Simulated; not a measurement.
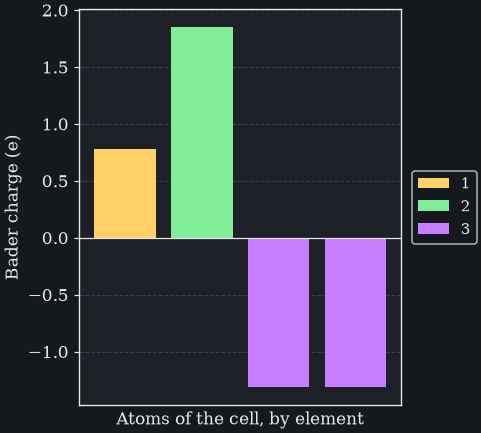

Bader charges of the atoms (positive: electrons lost).

System: KLuSe₂, space group R-3m, 4 atoms in the cell, a structure borrowed from another compound.

Method: DFT with PBE, PAW plane waves, no spin polarisation, 8×8×8 k mesh, Fermi-Dirac smearing of 0.1 eV.

Which number is which element?

Answer. 1 is K; 2 is Lu; 3 is Se. The Bader charges are Lu +1.85 e, K +0.78 e and Se −1.31 e.

The structure was built from a prototype or by substitution, so it need not be a known phase. Spin-orbit coupling is left out, which matters for Lu.

Time and hardware: the run behind this (4 atoms in its input) took 48 s of wall time on one thread (processor not recorded). The program was a development build.
